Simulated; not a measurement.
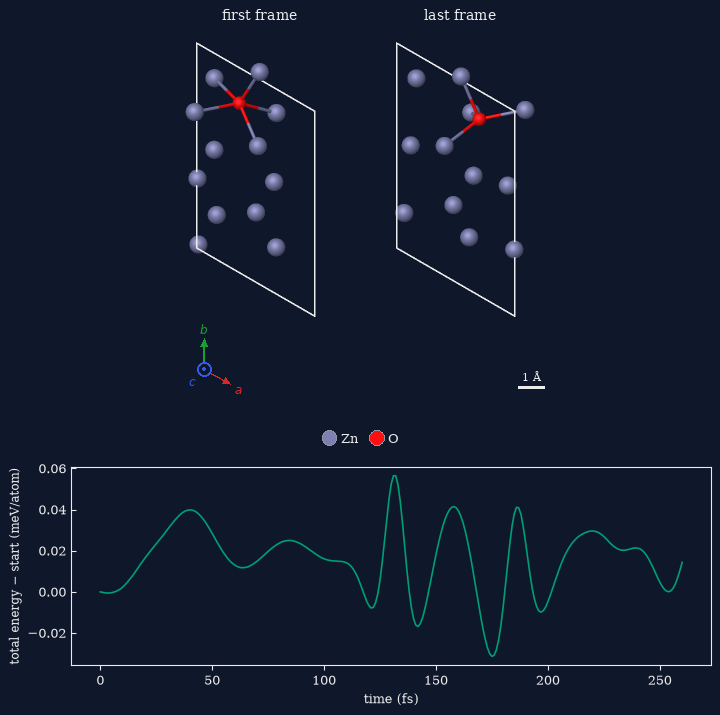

Molecular dynamics of Zn with an interstitial O (13 atoms in the cell), 260 fs long. A ball-and-stick model of the simulation cell, seen along the c axis. Bonds to atoms that aren't drawn are left out.

All numbers below come from DFT PBE, scalar-relativistic, plane waves, PAW. Set-up: plane-wave cutoff 420 eV; k-point mesh 2 × 2 × 2; Fermi-Dirac smearing 0.15 eV; low-accuracy preset; constant energy (NVE); velocities drawn for 1800 K; time step 1 fs.

Q: How well is the energy conserved, and can the run be trusted?

A: The total energy stays between −0.031 and 0.056 meV per atom of its start. A straight-line fit has a slope that amounts to −0.0065 meV per atom over 260 fs (under 0.1 % of the mean kinetic energy), and the ripple about it is under 0.1 % of the kinetic energy's fluctuation. With a drift under 2 % and a ripple under 7 %, the integration is accurate. The mean temperature in the second half is 1033 K (standard deviation 156 K). The first frame carries almost no forces, so kinetic energy first flows into potential energy: the temperature drops from 1800 to 600 K within 44 fs, and without a thermostat its mean stays below the start. The potential energy in the second half lies on average 91.5 meV per atom above the first frame.

Limits of the set-up: the k-point mesh may be coarse for a cell with partly filled bands; the program's low-accuracy preset was used; the periodic images lie only 4.9 Å apart, so the values are limited by the cell's size.

Timing: the PBE dynamics run behind this (13 atoms in its input) took 10 min of wall time on one thread of Intel Xeon Platinum 8488C (Sapphire Rapids), with a peak memory of 0.61 GiB. Command: `dft run input.yaml --threads 1 --pin off --max-ram 3072MiB --backend cpu --events-out ev --progress --plain --runs-dir out`. The host was shared with other jobs. The program was a development build.
